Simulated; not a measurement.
# Two runs on Cu

System: Cu (P6₃/mmc, 2 atoms in the cell).
Method of run 1: DFT, PBE, all-electron LAPW, scalar-relativistic, no spin polarisation.

Text and figures count atoms from 1; the logs count them from 0 in places.

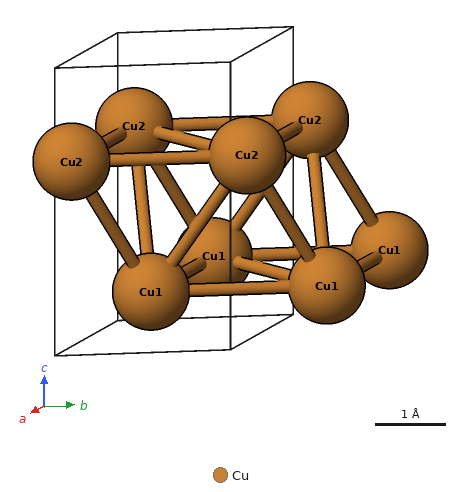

The input geometry (ball-and-stick view of the cell of the calculation, repeated 2 × 2 × 1, seen slightly off an axis; atoms are numbered from 1 in the order of the input). Near neighbours in the crystal (not all of them lie inside the picture): Cu has 12 Cu at 2.56 to 2.58 Å.

## The input, run 1
```yaml
crystal:
  lattice:
    - [2.5562755645, 0.0, 0.0]
    - [-1.2781377822, 2.2137995779, 0.0]
    - [0.0, 0.0, 4.2272130168]
  atoms:
    - { symbol: Cu, position: [0.3333333333, 0.6666666667, 0.25] }
    - { symbol: Cu, position: [0.6666666667, 0.3333333333, 0.75] }
kpoints:
  mp_grid: { grid: [17, 17, 9] }
scf:
  occupations: { method: fermi_dirac, width: 0.01 }
hamiltonian:
  xc: pbe
  pseudopotentials: { kind: all_electron, lapw: { basis_error: 0.00025 } }
output:
  forces: true
  stress: true
  eigenvalues: true
```

Launched with:
```bash
dft run input.yaml --threads 1 --pin off --max-ram 2048MiB --backend cpu --events-out ev --progress --plain --runs-dir out
```

Hardware: 1 thread of Arm Neoverse V1, 24 GiB of memory available, shared host.

## Output, shortened to warnings, some set-up lines, iterations and results (run 1)
```
Basis set: ecut = 340.51988029338315 eV, 337 PW (Γ), exchange–correlation at level 2
Symmetry: 24 space group operations
k-points: 165 of 2601
Initial density: superposition of atomic densities (chi_scale 0.1, normalization cell)
[...]
SCF iter   1: F=—  HF=-90070.328132 eV  |F-HF|=—  |Δ(HF+E_count)|=         —  Δρ=4.57e-2  dr2=2.37e-1  ethr=6.22e-4  ⟨swp⟩=2.5  Hψ=26641  notcnv=0
SCF iter   2: F=—  HF=-90072.028785 eV  |F-HF|=—  |Δ(HF+E_count)|=    1.70e0  Δρ=2.79e-2  dr2=9.16e-2  ethr=6.22e-4  ⟨swp⟩=3.0  Hψ=14001  notcnv=0
SCF iter   3: F=—  HF=-90068.764454 eV  |F-HF|=—  |Δ(HF+E_count)|=    3.26e0  Δρ=2.72e-3  dr2=1.22e-3  ethr=3.21e-6  ⟨swp⟩=2.0  Hψ=21578  notcnv=0
SCF iter   4: F=—  HF=-90068.585224 eV  |F-HF|=—  |Δ(HF+E_count)|=   1.79e-1  Δρ=5.22e-3  dr2=3.03e-3  ethr=3.21e-6  ⟨swp⟩=3.0  Hψ=13721  notcnv=0
SCF iter   5: F=—  HF=-90068.568723 eV  |F-HF|=—  |Δ(HF+E_count)|=   1.65e-2  Δρ=8.33e-4  dr2=7.40e-5  ethr=3.21e-6  ⟨swp⟩=3.0  Hψ=12735  notcnv=0
SCF iter   6: F=—  HF=-90068.568408 eV  |F-HF|=—  |Δ(HF+E_count)|=   3.15e-4  Δρ=1.79e-5  dr2=4.20e-8  ethr=1.95e-7  ⟨swp⟩=2.4  Hψ=10990  notcnv=0
SCF iter   7: F=-90068.568409 eV  HF=-90068.568409 eV  |F-HF|=5.98e-8  |Δ(HF+E_count)|=   7.70e-8  Δρ=4.45e-6  dr2=3.16e-9  ethr=1.11e-10  ⟨swp⟩=3.2  Hψ=12574  notcnv=0
SCF 1 converged in 7 iterations: F = -90068.568409 eV  dr2 = 3.16e-9
SCF converged after 7 iterations
Free energy (F): -90068.568409 eV
Harris-Foulkes:  -90068.568409 eV  (|F-HF|=5.98e-8)
Internal energy: -90068.568077 eV  (E = F + TS)
E sigma→0 (E₀):  -90068.568243 eV
Entropy (-TS):   -0.000332 eV (-0.166 meV/atom)
Fermi energy:    16.381706 eV
--- Per-component energies (eV) ---
  E_band       = -733.528232
  E_kinetic    = 91616.419670
  E_xc         = -3681.148536
  E_electrostatic = -178003.839211  (all electrons and nuclei)
  E_smearing   = -0.000332  (= −TS)
  E_closure    = 0.000000  (closes the sum)
  E_atoms      = -90061.064913  (free atoms, spherical and without spin; not in F)
  Σ components = -90068.568409   (vs F -90068.568409, Δ=0.00e0)
  Basis errors (estimates in eV, not in F): energy 5.0e-5 per atom: plane waves 4.6e-5 (2.3e-5 summed), levels above the bands 0.0e0, relativity 7.5e-9, radial functions 3.7e-6, core shells 1.2e-11; eigenvalues (radial functions only) 2.0e-7; not estimated: angular momenta, meshes, grids; target …
--- Forces (eV/Å), atoms counted from 1 ---
  atom   1  Cu    -0.00000000    -0.00000000     0.00000000
  atom   2  Cu     0.00000000     0.00000000     0.00000000
  max |Σ_I F_I| component: 1.16e-18 eV/Å
--- Stress (GPa, compression-positive) ---
        0.054419      -0.000000       0.000000
       -0.000000       0.054419      -0.000000
        0.000000      -0.000000       0.060783
  P = ⅓ Tr σ = 0.0565 GPa (0.565 kbar)
```

The input of run 2 differs as follows (lines with − go, lines with + come):
```diff
-  occupations: { method: fermi_dirac, width: 0.01 }
+  occupations: { method: tetrahedron }
```

Predict how the results change.

The free energy of run 2 is 0.29 meV per atom lower, which measures how much it depends on this numerical setting. The number of SCF iterations is the same.

## Output, shortened to warnings, some set-up lines, iterations and results (run 2)
```
Warning: output.forces, output.stress, relax.cell or npt_langevin: where a Kohn–Sham band that disperses or a degenerate level is filled in part under the method tetrahedron, the forces or the stress that this run publishes need not agree with its energy (scf.occupations.method in the input reference, under Limitations); prefer a smearing scheme for the forces or the stress
Basis set: ecut = 340.51988029338315 eV, 337 PW (Γ), exchange–correlation at level 2
Symmetry: 24 space group operations
k-points: 165 of 2601
Initial density: superposition of atomic densities (chi_scale 0.1, normalization cell)
[...]
SCF iter   1: F=—  HF=-90070.324722 eV  |F-HF|=—  |Δ(HF+E_count)|=         —  Δρ=4.57e-2  dr2=2.38e-1  ethr=6.22e-4  ⟨swp⟩=2.5  Hψ=26638  notcnv=0
SCF iter   2: F=—  HF=-90071.854791 eV  |F-HF|=—  |Δ(HF+E_count)|=    1.53e0  Δρ=2.14e-2  dr2=3.97e-2  ethr=6.22e-4  ⟨swp⟩=3.0  Hψ=14024  notcnv=0
SCF iter   3: F=—  HF=-90068.743245 eV  |F-HF|=—  |Δ(HF+E_count)|=    3.11e0  Δρ=2.19e-3  dr2=8.14e-4  ethr=2.14e-6  ⟨swp⟩=2.0  Hψ=22396  notcnv=0
SCF iter   4: F=—  HF=-90068.583905 eV  |F-HF|=—  |Δ(HF+E_count)|=   1.59e-1  Δρ=5.36e-3  dr2=3.40e-3  ethr=2.14e-6  ⟨swp⟩=3.3  Hψ=14047  notcnv=0
SCF iter   5: F=—  HF=-90068.569191 eV  |F-HF|=—  |Δ(HF+E_count)|=   1.47e-2  Δρ=8.08e-4  dr2=7.94e-5  ethr=2.14e-6  ⟨swp⟩=3.0  Hψ=13729  notcnv=0
SCF iter   6: F=—  HF=-90068.568998 eV  |F-HF|=—  |Δ(HF+E_count)|=   1.93e-4  Δρ=2.96e-5  dr2=1.05e-7  ethr=2.09e-7  ⟨swp⟩=2.4  Hψ=11596  notcnv=0
SCF iter   7: F=-90068.568998 eV  HF=-90068.568998 eV  |F-HF|=1.67e-8  |Δ(HF+E_count)|=   4.24e-7  Δρ=1.47e-6  dr2=3.93e-10  ethr=2.78e-10  ⟨swp⟩=3.3  Hψ=13435  notcnv=0
SCF 1 converged in 7 iterations: F = -90068.568998 eV  dr2 = 3.93e-10
SCF converged after 7 iterations
Stability not checked: this state was not tested for a lower state beside it, because cold or Methfessel-Paxton smearing, or corrected tetrahedra, fill the levels in a way that the test cannot read (fill_not_monotonic; see scf.lower_state_search)
Free energy (F): -90068.568998 eV
Harris-Foulkes:  -90068.568998 eV  (|F-HF|=1.67e-8)
Internal energy: -90068.568998 eV  (E = F + TS)
E sigma→0 (E₀):  -90068.568998 eV
Fermi energy:    16.356453 eV
--- Per-component energies (eV) ---
  E_band       = -733.517744
  E_kinetic    = 91616.378241
  E_xc         = -3681.148678
  E_electrostatic = -178003.798561  (all electrons and nuclei)
  E_smearing   = 0.000000  (= −TS)
  E_closure    = 0.000000  (closes the sum)
  E_atoms      = -90061.064913  (free atoms, spherical and without spin; not in F)
  Σ components = -90068.568998   (vs F -90068.568998, Δ=0.00e0)
  Basis errors (estimates in eV, not in F): energy 4.9e-5 per atom: plane waves 4.6e-5 (2.3e-5 summed), levels above the bands 0.0e0, relativity 7.5e-9, radial functions 2.9e-6, core shells 1.2e-11; eigenvalues (radial functions only) 2.0e-7; not estimated: angular momenta, meshes, grids; target …
--- Forces (eV/Å), atoms counted from 1 ---
  atom   1  Cu     0.00000000    -0.00000000     0.00000000
  atom   2  Cu    -0.00000000     0.00000000     0.00000000
  max |Σ_I F_I| component: 2.31e-18 eV/Å
--- Stress (GPa, compression-positive) ---
        0.445143      -0.000000       0.000000
       -0.000000       0.445143      -0.000000
        0.000000      -0.000000      -0.868896
  P = ⅓ Tr σ = 0.0071 GPa (0.071 kbar)
```

## The two runs side by side

```tsv
quantity	run 1	run 2
outcome	converged	converged
free energy per atom (eV)	−45034.2842	−45034.2845
pressure (GPa)	0.06	0.01
largest force (eV/Å)	0.000	0.000
SCF iterations	7	7
irreducible k-points	165	165
plane waves at Γ	337	337
wall time (shared host)	40 s	38 s
```

For run 2: Warnings: forces and stress from tetrahedron occupations may miss the slope of the energy.
